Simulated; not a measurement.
# Calculations on In$_{33}$P$_{31}$

**1. Relaxation**

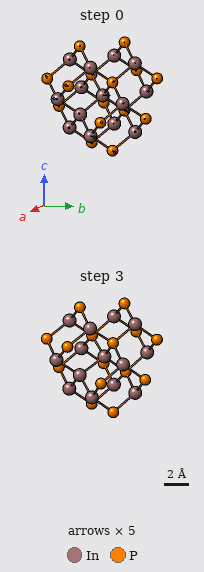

The structure of a defect cell of composition In₃₃P₃₁ (cell charge −1) before (top) and after (bottom) a relaxation, at one scale. The blue arrows give the displacements, magnified 5 times.

A ball-and-stick model of the atoms within 5.0 Å of the atom that moves most (axes of the cell of the calculation), seen slightly off an axis.

Method: DFT, PBEsol, PAW, plane waves. Settings: plane-wave cutoff 420 eV; k-point mesh 1 × 1 × 1; mesh shifted by (0.25, 0.25, 0.25); collinear spin; atoms relaxed in a fixed cell; force threshold 0.03 eV/Å; at most 80 steps.

Q: Summarise the run.

A: The energy falls by 0.644 eV per cell of the calculation in 3 geometry steps. Largest force component: 0.81 eV/Å at the start, 0.026 eV/Å at the end. The atom that moves furthest is an In atom (0.14 Å along [−1 2 0]). By element the largest moves are In 0.14 Å, P 0.13 Å. The cell doesn't change. Some distances before and after: In–In 2.580 → 2.720 Å, In–In 2.571 → 2.682 Å, In–P 2.468 → 2.544 Å, In–In 2.582 → 2.643 Å. Among the angles between lasting bonds that change: In–In–In 109.6° → 104.7°, In–In–P 107.5° → 103.1°, In–P–In 108.5° → 112.5°. The run took 6.2 s on 1 × NVIDIA GB200 with 8 threads of Arm Neoverse-V2, peak memory 2.1 GiB.

Limits of the set-up: the cell is charged, on a uniform background, and energies carry no finite-size correction.

**2. Relaxation**

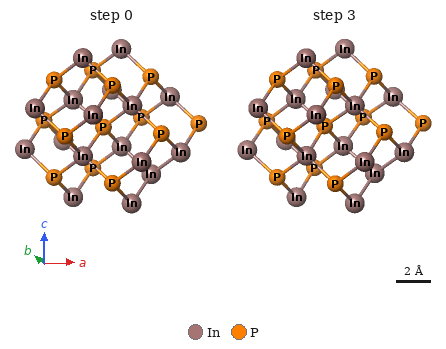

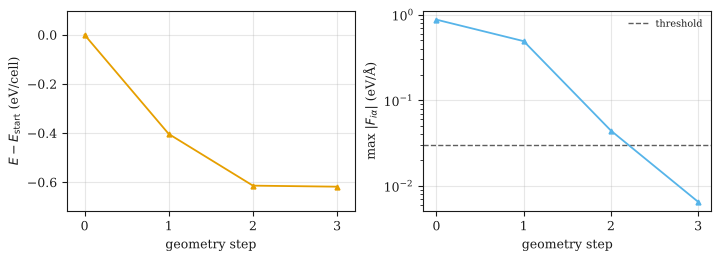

First and last geometry of a relaxation of a defect cell of composition In33P31 (cell charge −2), with the history of the run. A ball-and-stick model of the atoms within 5.8 Å of the atom that moves most (axes of the cell of the calculation), seen slightly off an axis.

Theory: DFT, PBEsol, PAW, plane waves. Set-up: plane-wave cutoff 420 eV; k-point mesh 1 × 1 × 1; mesh shifted by (0.25, 0.25, 0.25); no spin polarisation; atoms relaxed in a fixed cell; force threshold 0.03 eV/Å; at most 80 steps.

Question: What do the curves and the structures tell?

Answer: It converged. After 3 geometry steps the energy has fallen by 0.618 eV per cell of the calculation. Largest force component: 0.88 eV/Å at the start, 0.0065 eV/Å at the end. The atom that moves furthest is a P atom (0.13 Å along [−3 1 2]). Largest moves by element: P 0.13 Å, In 0.09 Å. The lattice vectors keep their values. Among the contacts that change: In–P 2.606 → 2.512 Å, In–P 2.468 → 2.548 Å, In–P 2.501 → 2.560 Å, In–P 2.565 → 2.512 Å. Among the angles between lasting bonds that change: P–In–P 108.6° → 113.0°, P–In–P 108.0° → 112.3°, In–P–In 107.5° → 111.5°. The run took 4.8 s on 1 × NVIDIA GB200 with 8 threads of Arm Neoverse-V2, peak memory 2 GiB.

```tsv
step	E − E(0), meV/atom	largest force component, eV/Å
0	0.00	0.8752
1	-6.30	0.4908
2	-9.59	0.0442
3	-9.66	0.0065
```

Limits of the set-up: the cell is charged, on a uniform background, and energies carry no finite-size correction.

**3. Defect**

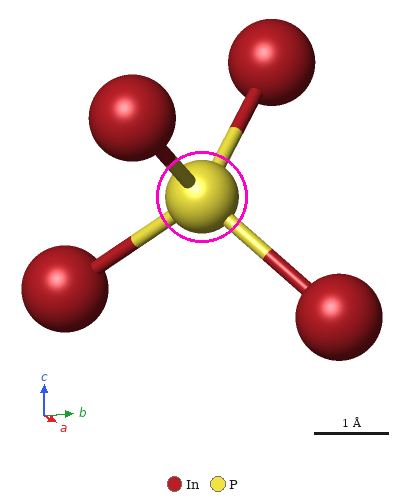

Perfect InP. The picture is a ball-and-stick view of the atoms within 3.8 Å of one point, seen slightly off an axis.

These are results of DFT, PBEsol, PAW, plane waves, not measurements. Set-up: plane-wave cutoff 420 eV; k-point mesh 1 × 1 × 1; mesh shifted by (0.25, 0.25, 0.25); no spin polarisation. Fermi-Dirac smearing of 0.01 eV. A uniform background neutralises the charged cell. The axes drawn are those of the host's conventional cell.

A phosphorus atom is replaced by indium at the ringed place, in charge state +2. The supercell has 64 sites, and the atoms are relaxed at the host's cell.

**Predict the relaxed surroundings of the defect.**

In the host the P atom has 4 In at 2.55 Å; the In atom ends with 4 In at 2.67 to 2.94 Å. Of the host's atoms, an indium atom moves furthest from its site, by 0.37 Å. The In atom itself moves about 0.11 Å from where it was put, the exact value depending on how a shift of the host is counted.

The relaxed defect, seen from the same direction:

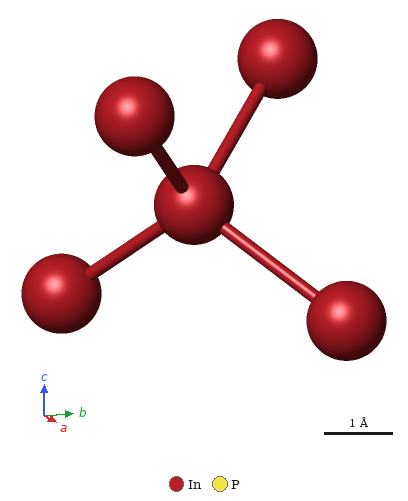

Limits of the set-up: the cell is charged, on a uniform background, and energies carry no finite-size correction.

**4. Defect**

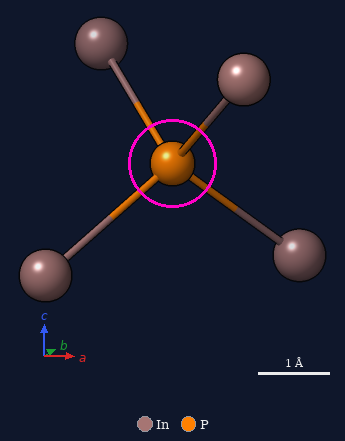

Perfect InP. A ball-and-stick model of the atoms within 3.3 Å of one point, seen slightly off an axis.

Theory: DFT, PBEsol, PAW, plane waves. (plane-wave cutoff 420 eV; k-point mesh 1 × 1 × 1; mesh shifted by (0.25, 0.25, 0.25); collinear spin) Fermi-Dirac smearing of 0.01 eV. A uniform background neutralises the charged cell. The axes drawn are those of the host's conventional cell.

A phosphorus atom is replaced by indium at the ringed place, in charge state +3. The supercell has 64 sites, and the atoms are relaxed at the host's cell.

How do the neighbours respond?

In the host the P atom has 4 In at 2.55 Å; the In atom ends with 4 In at 2.86 to 3.00 Å. Of the host's atoms, an indium atom moves furthest from its site, by 0.44 Å. The cell's net moment is 1.00 μB.

The relaxed defect, seen from the same direction:

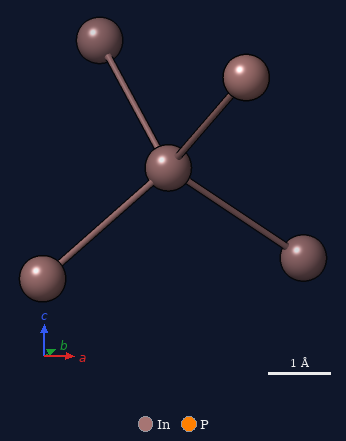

Limits of the set-up: the cell is charged, on a uniform background, and energies carry no finite-size correction.
